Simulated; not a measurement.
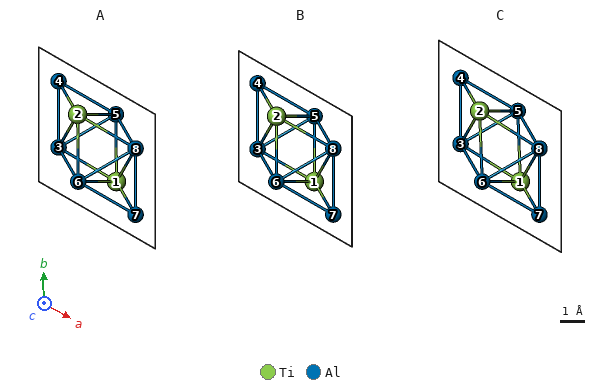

3 geometries from one relaxation of a crystal of TiAl$_{3}$ (a generated structure, set up in P6_3/mmc) (coarse preliminary run), in shuffled order. Style: ball-and-stick. Shown: the cell of the calculation, along the c axis.

The calculation used DFT PBE, scalar-relativistic, plane waves, PAW. (plane-wave cutoff 420 eV; k-point mesh 3 × 3 × 4; occupations gaussian; smearing width 0.1 eV; no spin polarisation; cell and atoms relaxed; force threshold 0.04 eV/Å; at most 70 steps)

Put them in the order of the run, from the start to the converged end.

C, A, B. They are steps 0, 1, 5, at +1.449 eV per cell of the calculation, +0.199 eV per cell of the calculation relative to the last. After 3 accepted moves (5 points after the start) the energy has fallen by 1.449 eV per cell of the calculation. Largest force component: 0.71 eV/Å at the start, 0.0072 eV/Å at the end. The pressure goes from −10.60 to −0.03 GPa. The line search rejected the trial step at point 2 of the run, counted from 0. At 1 point the geometry stayed and the basis and grid were re-selected for the new cell (energy shift of 3.7 meV per cell of the calculation at most each time). The largest moves relative to the cell, 0.12 Å, are those of Al3, Al4, Al5, Al6, Al7 and Al8. Al7 goes along [1 −1 0]. Ti stays in place. The drawn cell changes as follows: a = b 6.048 → 5.596 Å (−7.5 %), c 4.718 → 4.672 Å (−1.0 %); the volume changes by −15.2 %. Some distances before and after: Al3–Al4 3.220 → 2.778 Å, Ti1–Al3 3.026 → 2.798 Å, Al3–Al6 3.004 → 2.834 Å, Ti1–Al6 2.869 → 2.847 Å. The space group stays P6_3/mmc (No. 194).

Timing: the PBE cell relaxation behind this (8 atoms in its input) needed 7.4 s on one thread of AMD EPYC 9R45 (Zen 5), with a peak memory of 0.44 GiB. The command was `dft run input.yaml --threads 1 --pin off --max-ram 2560MiB --backend cpu --events-out ev --progress --plain --runs-dir out`. The host was shared, so the time is rough. The program was a development build.
